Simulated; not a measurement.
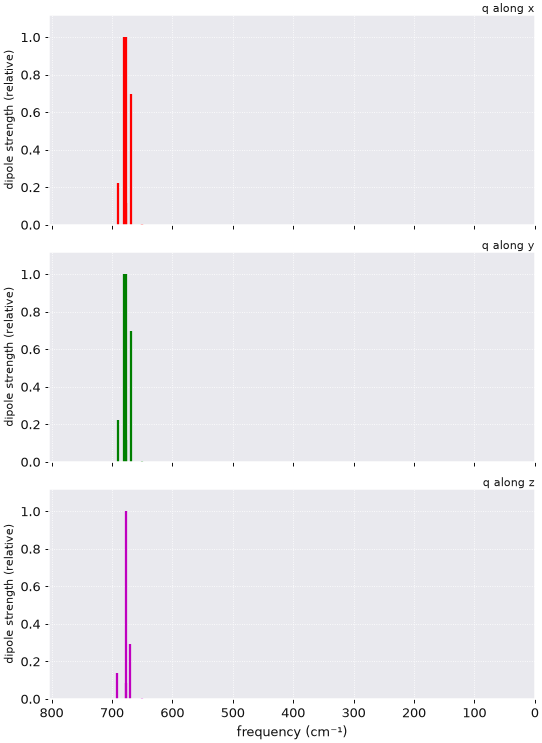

Plotted: polar optical modes, transverse and longitudinal, for each direction of approach to the zone centre for BAs, space group R3m (No. 160) (cell built by us, not taken from a database). Each panel is scaled to its strongest line.

Structure:
```cif
data_structure
_symmetry_space_group_name_H-M 'P 1'
_symmetry_Int_Tables_number 1
_cell_length_a 8.6012
_cell_length_b 8.6012
_cell_length_c 8.6012
_cell_angle_alpha 22.724
_cell_angle_beta 22.724
_cell_angle_gamma 22.724
_cell_volume 83.31
loop_
_atom_site_label
_atom_site_type_symbol
_atom_site_fract_x
_atom_site_fract_y
_atom_site_fract_z
_atom_site_occupancy
B1 B 0.76420 0.76420 0.76420 1
B2 B 0.54131 0.54131 0.54131 1
B3 B 0.31936 0.31936 0.31936 1
As1 As 0.68064 0.68064 0.68064 1
As2 As 0.23587 0.23587 0.23587 1
As3 As 0.45863 0.45863 0.45863 1
```

How it was computed, with an electronic-structure code: optical phonons of an insulator on the approach to the zone centre along x, y and z with the field of polar modes, imaginary frequencies are negative; plane waves with PAW datasets. Level: PBE, no spin polarisation.

```csv
setting,value
wave cutoff,420 eV
k mesh,12×12×12
occupations,fixed
pressure,0 GPa
```

Where do the polar lines stronger than 2 % of the strongest lie for each direction?

Answer. Along x the polar lines lie at 668.0, 676.5, 676.6, 679.6, 690.2 cm⁻¹; along y the polar lines lie at 668.0, 676.5, 676.6, 679.6, 690.2 cm⁻¹; along z the polar lines lie at 669.8, 676.6, 676.9, 690.9 cm⁻¹.

Run time: the PBE phonon run behind this needed 26 min of wall time on 4 threads of Arm Neoverse V1, with a peak memory of 5.5 GiB. Command: `dft run input.yaml --threads 4 --pin off --max-ram 8192MiB --backend cpu --events-out ev --progress --plain --runs-dir out`. The host was shared, so the time is rough. The program was a development build.
